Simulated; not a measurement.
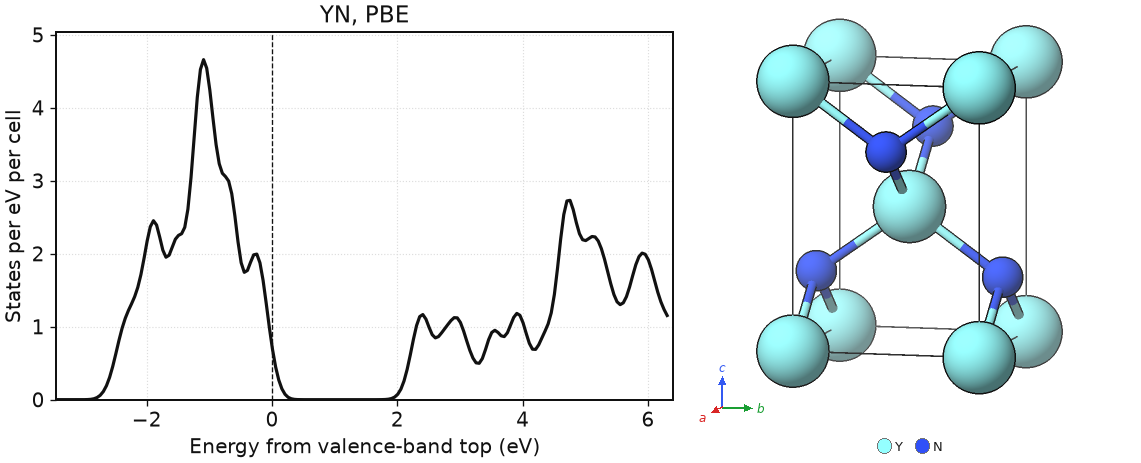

Density of states of YN, space group I-4m2 (No. 119), 2 atoms in the cell, zincblende type, uniaxial (z) strain +0.3%, beside the structure. Method: DFT, PBE, plane waves, PAW, no spin polarisation, 8×8×8 k mesh, 420 eV cutoff. Energies are counted from the top of the valence band. The curve is built from the levels of the k mesh with Gaussians 0.3 eV wide, which also blur the band edges.

There is a gap; over the k points computed it is 2.06 eV (indirect; the smallest direct gap is 2.21 eV). The upper group of valence states starts about 2.6 eV under the valence-band top, with a gap beneath it; it holds about 6 electrons a cell. Within the window shown, the tallest peak of the filled states lies 1.1 eV under the valence-band top, at about 4.7 states per eV and cell.

Cost: the PBE single point behind this (2 atoms in its input) took 0.98 s of wall time on 4 threads of Arm Neoverse V2. The host was shared, and the program was a development build.
